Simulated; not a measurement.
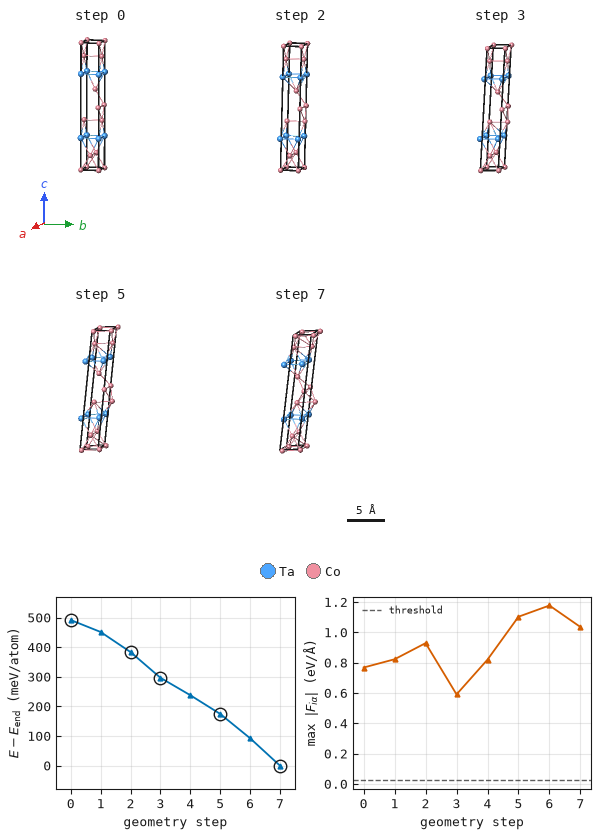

Frames of a relaxation of solid TaCo₃ (a generated structure, set up in P1) (coarse preliminary run), marked on the history of the run. A ball-and-stick model of the cell of the calculation, seen slightly off an axis.

Computed with DFT PBE, scalar-relativistic, plane waves, PAW. (plane-wave cutoff 420 eV; k-point mesh 8 × 8 × 2; occupations gaussian; smearing width 0.2 eV; collinear spin; cell and atoms relaxed; force threshold 0.025 eV/Å; at most 60 steps)

What happens along the run?

The run was cut off at its time limit before the relaxation converged, so the last structure is only a point on the way. After 7 geometry steps the energy has fallen by 492 meV per atom. Largest force component: 0.77 eV/Å at the start, 1 eV/Å at the end. Pressure: −1.73 GPa at the start and 0.61 GPa at the end. The largest move relative to the cell is that of a Co atom, 1.16 Å along [−1 3 0]. By element the largest moves are Co 1.16 Å, Ta 0.91 Å. The volume changes by −9.7 %, with a 2.539 → 2.602 Å (+2.5 %), b 2.575 → 2.594 Å (+0.7 %), c 17.595 → 15.875 Å (−9.8 %), α 89.3° → 79.3°, β 90.5° → 99.1°, γ 90.2° → 94.4°. Among the contacts that change: Co–Ta 3.688 → 2.505 Å, Co–Ta 3.641 → 2.640 Å, Co–Co 3.492 → 2.563 Å, Co–Ta 3.699 → 2.790 Å. New near contacts form: Co–Ta (3.63 → 2.63 Å), Co–Ta (3.64 → 2.64 Å), Co–Ta (3.68 → 2.51 Å), Co–Ta (3.68 → 2.95 Å). The space group stays P1 (No. 1). From step 0 to 2: a Co atom moves most (0.39 Å), volume −2.7 %, energy −108 meV per atom. From step 2 to 3: Ta and Co atoms move most (0.20 Å), volume −1.7 %, energy −86.7 meV per atom. From step 3 to 5: Ta and Co atoms move most (0.36 Å), volume −3.0 %, energy −122 meV per atom. From step 5 to 7: a Ta atom moves most (0.40 Å), volume −2.7 %, energy −175 meV per atom.

Timing: the PBE cell relaxation behind this (8 atoms in its input) was stopped at its time limit after 9.5 min of wall time on 4 threads of Arm Neoverse V2, with a peak memory of 1.1 GiB. Launch command: `dft run input.yaml --threads 4 --pin off --max-ram 8192MiB --backend cpu --events-out ev --progress --plain --runs-dir out`. The host was shared with other jobs. The program was a development build.
